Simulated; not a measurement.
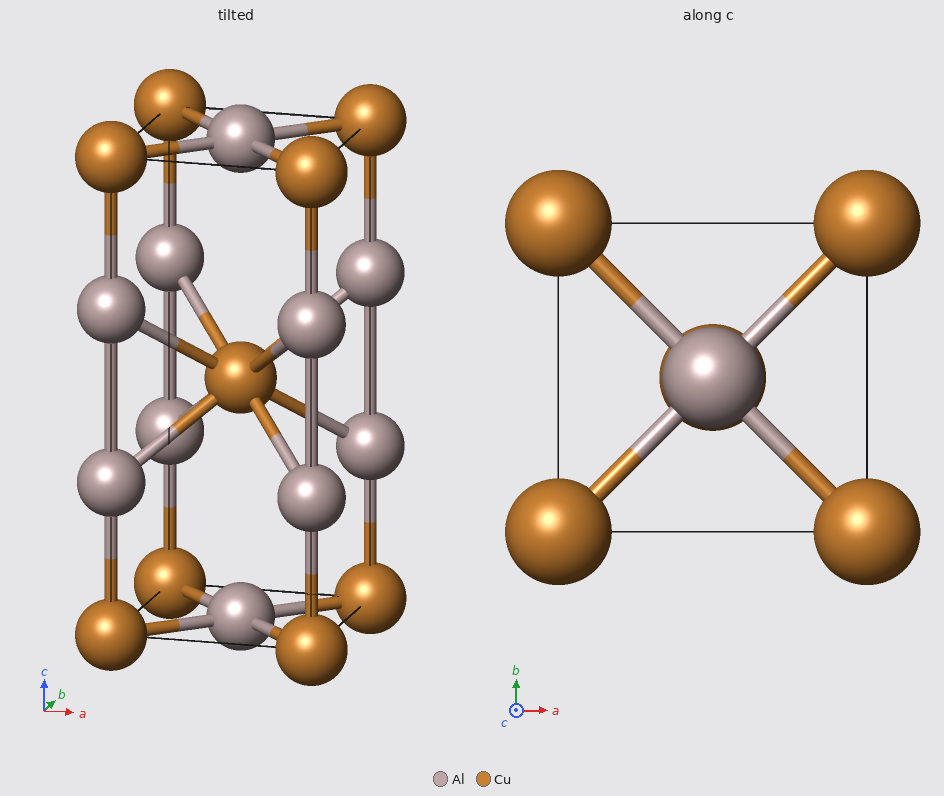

Crystal structure, ball-and-stick style, seen slightly off an axis and along the c axis. The wireframe shows the conventional unit cell. Cell: a = 3.26 Å, b = 3.26 Å, c = 7.71 Å, α = 90.00°, β = 90.00°, γ = 90.00°.

The starting point was a random cell made by a generator, so it need not be a real form of the compound. Earlier steps of the study may have refined or changed the cell and positions. The program was used for an electronic-structure calculation on it.

### Give a description of the structure.

Formula: Al$_{3}$Cu$_{2}$. Its lattice is primitive tetragonal, its space group P4/mmm (No. 123). Cell content: 3 Al, 2 Cu, that is 1 formula unit. Neighbours within bonding distance: Al 4 to 6 (mean 5.3) and Cu 6 to 8 (mean 7.0).

Theory: DFT PBE, scalar-relativistic, plane waves, PAW. Numerical settings: cutoff 420 eV, 12×12×6 k-mesh, Gaussian smearing of 0.1 eV, no spin polarisation.

### Metal or not?

A metal: bands cross the Fermi level.

### State the Bader charges by element.

Al +0.86 to +1.57 e; Cu -2.22 to -1.07 e.

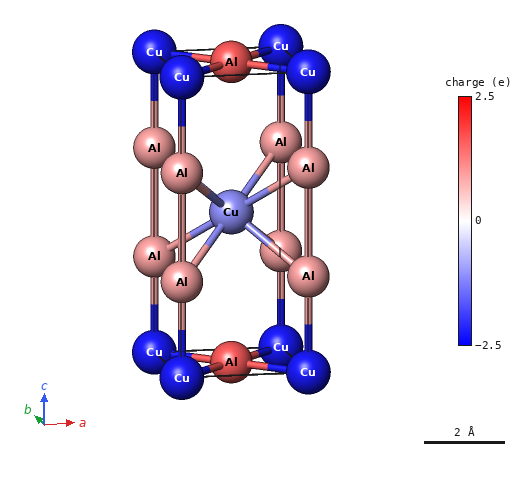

The atoms coloured by those charges. The run's cell of 5 atoms is drawn.

### Are forces and stress small enough to call this relaxed?

Yes. The largest force is 0.01 eV/Å. The pressure is 0.0 GPa, close to zero.

Cost: the PBE single point behind this (5 atoms in its input) took 81 s of wall time on one thread of Arm Neoverse V2, with a peak memory of 0.57 GiB. The command was `dft run input.yaml --threads 1 --pin off --max-ram 2560MiB --backend cpu --events-out ev --progress --plain --runs-dir out`. The host was shared, so the time is rough. The program was a development build.
